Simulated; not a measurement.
Geometry relaxation, with input and output: Ni (part 2 of 2)

Continued. System: Ni (P6/mmm, 1 atom in the cell). Method: DFT, PBE, PAW with the program's default frozen-core files, scalar-relativistic, spin-polarised; cutoff 420 eV, 18×18×17 k-mesh, Fermi–Dirac smearing of 0.1 eV, collinear spins. Its volume is 0.90 times that of the source entry. It belongs to a series of runs on one base structure; here: shape and atoms relaxed at 0.9 of the volume.

Geometry of the input (Å; fractional positions):
```
2.3296  0.0000  0.0000
-1.1648  2.0175  0.0000
0.0000  0.0000  2.2704
Ni 0.0000  0.0000  0.0000
```

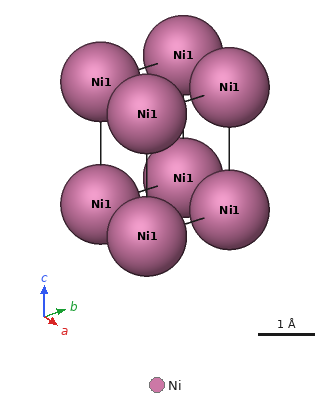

**Figure 1.** The geometry at step 2 of the log (spheres-only view of the cell of the calculation, seen slightly off an axis; atoms are numbered from 1 in the order of the input).

## What the program printed, continued
```
relax step   3: F+E_penalty+E_count = -5839.27047799 eV  Δ(F+E_penalty+E_count) = -9.919e-5 eV  max|allowed force component| = 0.000e0 eV/Å  Δτ_max = 0.0000 Å  P = +21.062 GPa  Ω = 10.671 Å³  energy of the carried Pulay correction = -2.201e-6 eV  fix = [volume]  reactions: volume +21.062 GPa  (8 SCF iters, dr2 threshold 1.00e-7 eV, accepted)
Initial wavefunctions: pseudopotential atomic-orbital guess (no wavefunctions were taken with the density)
iter 1 solved again at ethr=1.87e-7 eV; its pass at ethr=3.10e-3 eV (dr2=3.37e-5 eV) is discarded
SCF iter   1: F=—  HF=-5839.270479 eV  |F-HF|=—  |Δ(HF+E_count)|=         —  Δρ=5.88e-6 (↑5.62e-6 ↓5.88e-6)  dr2=2.44e-9  dr2_m=9.87e-11  M=0.162 μB ∫|m|=0.176 μB  β_m=0.65  ethr=1.87e-7  ⟨swp⟩=2.6  Hψ=69748  notcnv=0
eigensolver tolerance schedule: the retry pair's looser diagonalisation over-reported the residual by 13805.93 of it (diagonalisation noise at 5.04 of the residual, at the tolerance the schedule requests for it); recorded, not acted on — ethr = c·dr2/N_el stays at c = 1.0e-1
preconditioner: auto → none  [metal: Δε(μ)=0.002 eV  Ē_g=17.447 eV  σ=0.100 eV  W_gap=0.01  n_scr=0 (ndim 8)  ℏωp=35.9 eV  f_vac=0.000  D(μ)=1.79/eV (n_scr^D=26)]
SCF iter   2: F=—  HF=-5839.270480 eV  |F-HF|=—  |Δ(HF+E_count)|=   3.71e-7  Δρ=1.20e-6 (↑1.20e-6 ↓1.13e-6)  dr2=7.23e-11  dr2_m=2.03e-11  M=0.162 μB ∫|m|=0.176 μB  β_m=0.49  ethr=1.36e-11  ⟨swp⟩=3.1  Hψ=19706  notcnv=0
SCF iter   3: F=—  HF=-5839.270480 eV  |F-HF|=—  |Δ(HF+E_count)|=  7.14e-10  Δρ=1.28e-6 (↑1.28e-6 ↓7.12e-7)  dr2=1.18e-10  dr2_m=3.63e-11  M=0.162 μB ∫|m|=0.176 μB  β_m=0.49  ethr=1.00e-12  ⟨swp⟩=1.8  Hψ=11566  notcnv=0
SCF iter   4: F=—  HF=-5839.270480 eV  |F-HF|=—  |Δ(HF+E_count)|=  3.89e-10  Δρ=7.54e-7 (↑5.04e-7 ↓7.54e-7)  dr2=3.91e-11  dr2_m=7.29e-12  M=0.162 μB ∫|m|=0.176 μB  β_m=0.47  ethr=1.00e-12  ⟨swp⟩=2.3  Hψ=13496  notcnv=0
SCF iter   5: F=—  HF=-5839.270480 eV  |F-HF|=—  |Δ(HF+E_count)|=  3.60e-10  Δρ=5.81e-7 (↑5.81e-7 ↓1.45e-7)  dr2=1.82e-11  dr2_m=1.01e-11  M=0.162 μB ∫|m|=0.176 μB  β_m=0.74  ethr=1.00e-12  ⟨swp⟩=1.0  Hψ=9355  notcnv=0
SCF iter   6: F=—  HF=-5839.270480 eV  |F-HF|=—  |Δ(HF+E_count)|=  9.09e-11  Δρ=3.89e-7 (↑3.89e-7 ↓1.26e-7)  dr2=1.41e-11  dr2_m=1.90e-12  M=0.162 μB ∫|m|=0.176 μB  β_m=0.79  ethr=1.00e-12  ⟨swp⟩=1.0  Hψ=9324  notcnv=0
SCF iter   7: F=—  HF=-5839.270480 eV  |F-HF|=—  |Δ(HF+E_count)|=  9.09e-12  Δρ=7.70e-8 (↑7.70e-8 ↓6.90e-8)  dr2=1.05e-12  dr2_m=2.21e-14  M=0.162 μB ∫|m|=0.176 μB  β_m=0.89  ethr=1.00e-12  ⟨swp⟩=1.0  Hψ=9324  notcnv=0
SCF iter   8: F=-5839.270480 eV  HF=-5839.270480 eV  |F-HF|=9.09e-13  |Δ(HF+E_count)|=  9.09e-13  Δρ=8.94e-8 (↑8.34e-8 ↓8.94e-8)  dr2=1.86e-12  dr2_m=2.47e-15  M=0.162 μB ∫|m|=0.176 μB  ethr=1.00e-12  ⟨swp⟩=3.5  Hψ=34116  notcnv=0
SCF 4 converged in 8 iterations: F = -5839.270480 eV  dr2 = 1.86e-12
relax step   4: F+E_penalty+E_count = -5839.27047979 eV  Δ(F+E_penalty+E_count) = -1.797e-6 eV  max|allowed force component| = 0.000e0 eV/Å  Δτ_max = 0.0000 Å  P = +21.061 GPa  Ω = 10.671 Å³  fix = [volume]  reactions: volume +21.061 GPa  stress off target by 9.46e-3 GPa on what of the cell is left free  SCF on the basis re-selected at this cell (its energy is not comparable with the rows above)  (8 SCF iters)
```

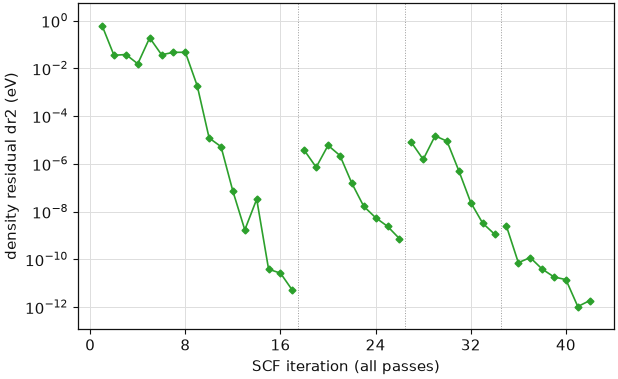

**Figure 2.** Convergence of the self-consistent field: density residual dr2 against the SCF iteration. The dotted lines part the SCF passes of the relaxation: geometry steps, rejected trials and re-solves on a re-selected basis. The passes take 17, 9, 8 and 8 iterations.

```
basis re-selected at this cell: Δ(F+E_penalty+E_count) = -1.797e-6 eV, ΔP = -0.001 GPa vs the last step (what re-selecting the basis moved, of the pressure what is left beyond the Pulay correction that the steps carried, after the strain that the cell walked since its last selection, with what the two solves' SCF thresholds leave and, on support functions, any second-order correction that the steps lacked; it is no measure of the basis error at this ecutwfc). This SCF's stress stands 9.46e-3 GPa from its target on what of the cell is left free (relax.cell.stress_tol is 5.00e-2 GPa) and its largest allowed force component is 0.00e0 eV/Å (relax.f_tol is 5.00e-3 eV/Å): within both
SCF converged after 8 iterations
Magnetization: 0.1621 μB (9.0811 up, 8.9189 down)
Absolute magnetization: 0.1760 μB (∫|ρ↑−ρ↓|, with the PAW one-centre terms)
Spin contamination: 0.0006 ħ² per cell (⟨S²⟩ above its minimum at these occupations)
Per-site moments (μB) at R_I (Å): [(0.16834318729107395, 0.9334636110105421)]
Free energy (F): -5839.270480 eV
Harris-Foulkes:  -5839.270480 eV  (|F-HF|=9.09e-13)
Internal energy: -5839.211340 eV  (E = F + TS)
E sigma→0 (E₀):  -5839.240910 eV
Entropy (-TS):   -0.059140 eV (-59.140 meV/atom)
Fermi energy:    18.511225 eV
--- Per-component energies (eV) ---
  E_band       = -277.106598
  E_kinetic    = 284.452925
  E_local      = -3469.223280  (includes V_loc(G=0)·N_el)
  E_nonlocal   = 636.818402
  E_hartree    = 1453.778919
  E_xc         = -85.229488
  E_vxc        = -109.934054  (∫ρ·V_xc dr)
  E_paw        = -1630.581955  (= ΣΔE_a)
  E_vpaw       = -526.779044  (= ΣTr[D̂ρ^β])
  E_aug_tail   = 0.000511  (compensation charges beyond the density's cutoff)
  E_ewald      = -3029.227374
  E_smearing   = -0.059140  (= −TS)
  E_closure    = 0.000000  (closes the sum)
  Σ components = -5839.270480   (vs F -5839.270480, Δ=0.00e0)
--- Forces (eV/Å), atoms counted from 1 ---
  atom   1  Ni     0.00000000     0.00000000     0.00000000
  max |Σ_I F_I| component: 1.64e-32 eV/Å
--- Stress (GPa, compression-positive) ---
       21.055931       0.000000       0.000000
       -0.000000      21.055931      -0.000000
        0.000000      -0.000000      21.070121
  P = ⅓ Tr σ = 21.0607 GPa (210.607 kbar)
--- Band table (eV; the first three rows and the last of 666) ---
  k-point 0 ↑: bands = ["-84.7609", "-45.0206", "-45.0206", "-44.8786", "9.4216", "14.5839", "16.3672", "16.3672", "18.5146", "18.5146", "38.3849", "42.8543", "43.6392", "46.9430"]
  k-point 1 ↑: bands = ["-84.7597", "-45.0198", "-45.0198", "-44.8895", "9.5293", "14.6324", "16.3768", "16.3768", "18.4762", "18.4762", "37.0302", "42.9477", "45.0717", "47.1173"]
  k-point 2 ↑: bands = ["-84.7560", "-45.0173", "-45.0173", "-44.9207", "9.8473", "14.7740", "16.4045", "16.4045", "18.3674", "18.3674", "34.5801", "43.2266", "47.6187", "47.6187"]
  k-point 332 ↓: bands = ["-84.4574", "-45.0168", "-45.0168", "-44.9434", "15.2538", "15.2538", "16.7166", "16.7166", "19.1527", "28.7366", "30.2625", "30.2625", "33.4144", "33.4144"]
--- Relaxed structure (3 steps of the walk, 3 accepted, 1 SCFs on fresh bases) ---
  F+E_penalty+E_count = -5839.27047979 eV   max|allowed force component| = 0.000e0 eV/Å   (the final SCF, on the basis selected at the relaxed cell)
  cell:  # Å, volume = 10.6710 Å³
    - [2.3334610337397286, 2.8914865756048076e-11, 7.060258056962543e-20]
    - [-1.1667305168949054, 2.0208365339452445, -3.5301290285574957e-20]
    - [6.880644677559872e-20, -5.163878243532364e-33, 2.262942087298284]
  atoms:
    - { symbol: Ni, position: [0.0, 0.0, 0.0] }
```

## File rho_z.tsv
```
# z_ang	rho[e/angstrom^3]	rho_spin[e/angstrom^3]
# format = dft-planar-average/11
# lattice	2.333461034	0.000000000	0.000000000
# lattice	-1.166730517	2.020836534	-0.000000000
# lattice	0.000000000	-0.000000000	2.262942087
# sites	1
# site	28	0.000000000	0.000000000	0.000000000
0.000000	5.147994e0	5.360726e-2
0.141434	4.443398e0	4.603092e-2
0.282868	2.925481e0	2.908735e-2
0.424302	1.591068e0	1.399698e-2
0.565736	8.181847e-1	5.574420e-3
0.707169	4.585330e-1	1.660085e-3
0.848603	3.103199e-1	-1.255166e-4
0.990037	2.542594e-1	-9.166309e-4
1.131471	2.385514e-1	-1.137063e-3
1.272905	2.542594e-1	-9.166309e-4
1.414339	3.103199e-1	-1.255166e-4
1.555773	4.585330e-1	1.660085e-3
1.697207	8.181847e-1	5.574420e-3
1.838640	1.591068e0	1.399698e-2
1.980074	2.925481e0	2.908735e-2
2.121508	4.443398e0	4.603092e-2
```

## File v_z.tsv
```
# z_ang	v_es[eV]	v_tot_up[eV]	v_tot_dn[eV]
# format = dft-planar-average/11
# xc	pbe
# density_cutoff_ev	1680
# datasets	Ni=:simpson_from_first_knot:soft
# lattice	2.333461034	0.000000000	0.000000000
# lattice	-1.166730517	2.020836534	-0.000000000
# lattice	0.000000000	-0.000000000	2.262942087
# sites	1
# site	28	0.000000000	0.000000000	0.000000000
0.000000	-5.614039e0	-2.119076e1	-2.118676e1
0.141434	-4.466600e0	-1.983668e1	-1.982807e1
0.282868	-1.270221e0	-1.602674e1	-1.600801e1
0.424302	3.409324e0	-1.041683e1	-1.039202e1
0.565736	8.766790e0	-3.885990e0	-3.864683e0
0.707169	1.374508e1	2.300609e0	2.307708e0
0.848603	1.729706e1	6.813560e0	6.799417e0
0.990037	1.900899e1	8.944564e0	8.900897e0
1.131471	1.944278e1	9.394846e0	9.332764e0
1.272905	1.900899e1	8.944564e0	8.900897e0
1.414339	1.729706e1	6.813560e0	6.799417e0
1.555773	1.374508e1	2.300609e0	2.307708e0
1.697207	8.766790e0	-3.885990e0	-3.864683e0
1.838640	3.409324e0	-1.041683e1	-1.039202e1
1.980074	-1.270221e0	-1.602674e1	-1.600801e1
2.121508	-4.466600e0	-1.983668e1	-1.982807e1
```

## Trajectory as extended XYZ (Å, eV, eV/Å), 4 frames, from step=1 to step=4
```
1
Lattice="2.3296 0.0000 0.0000 -1.1648 2.0175 0.0000 0.0000 0.0000 2.2704" Properties=species:S:1:pos:R:3:forces:R:3 step=1 energy=-5839.27020 pressure_GPa=21.12
Ni    0.0000    0.0000    0.0000    0.0000   0.0000   0.0000
1
Lattice="2.3312 0.0000 0.0000 -1.1656 2.0189 0.0000 0.0000 0.0000 2.2674" Properties=species:S:1:pos:R:3:forces:R:3 step=2 energy=-5839.27038 pressure_GPa=21.10
Ni    0.0000    0.0000    0.0000    0.0000   0.0000   0.0000
1
Lattice="2.3335 0.0000 0.0000 -1.1667 2.0208 0.0000 0.0000 0.0000 2.2629" Properties=species:S:1:pos:R:3:forces:R:3 step=3 energy=-5839.27048 pressure_GPa=21.06
Ni    0.0000    0.0000    0.0000    0.0000   0.0000   0.0000
1
Lattice="2.3335 0.0000 0.0000 -1.1667 2.0208 0.0000 0.0000 0.0000 2.2629" Properties=species:S:1:pos:R:3:forces:R:3 step=4 energy=-5839.27048 pressure_GPa=21.06
Ni    0.0000    0.0000    0.0000    0.0000   0.0000   0.0000
```

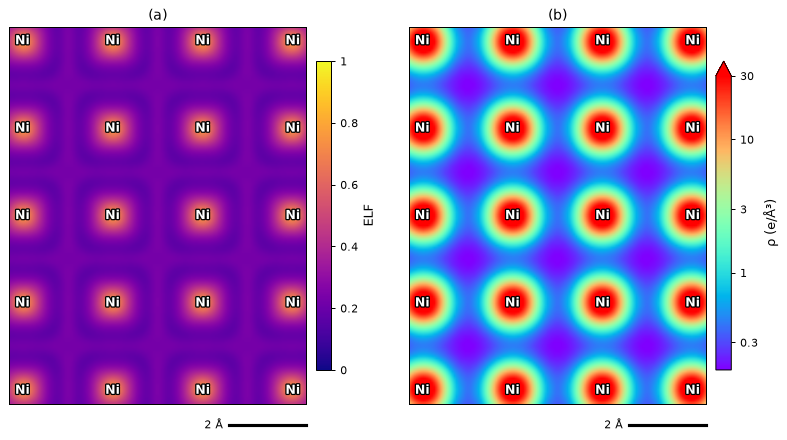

**Figure 3.** (a) ELF; (b) valence pseudo-density on the (100) plane of the conventional cell. Atoms in the plane: Ni. Ni–Ni (2.26 Å): ρ at the midpoint is about 0.43 e/Å³; the ELF is about 0.20 at the midpoint (no localised pair between them). Ni–Ni (2.33 Å): the density is about 0.4 e/Å³ at the midpoint; the ELF is about 0.25 at the midpoint (no localised pair between them). Away from the nuclei the density in this plane falls to 0.19 e/Å³ at its lowest. The strong features right at Ni lie inside the PAW spheres (semicore, d or f shells) and say nothing about bonding. In a PAW calculation such maps are meaningful between the atoms, not at the nuclei.

## Summary

```json
{"quantity": "outcome", "value": "converged"}
{"quantity": "space group (tolerance 0.01 Å)", "value": "P6/mmm (191)"}
{"quantity": "electrons treated", "value": "18"}
{"quantity": "free energy", "value": "−5839.2705 eV"}
{"quantity": "Fermi energy", "value": "18.511 eV"}
{"quantity": "net moment of the cell", "value": "0.16 μB"}
{"quantity": "integrated absolute moment", "value": "0.18 μB"}
{"quantity": "pressure", "value": "21.06 GPa"}
{"quantity": "final volume", "value": "10.67 Å³"}
{"quantity": "largest force (length of the vector) at the end", "value": "under 0.001 eV/Å"}
{"quantity": "final cell", "value": "a = 2.333 Å, b = 2.333 Å, c = 2.263 Å, α = 90.00°, β = 90.00°, γ = 120.00°"}
{"quantity": "wall time", "value": "34 s"}
{"quantity": "peak memory", "value": "0.37 GiB"}
```

The cell is under a pressure of 21 GPa at this level, so it is not at its volume of zero pressure.

Hardware: one thread of Arm Neoverse V2. The host was shared, and the program was a development build.
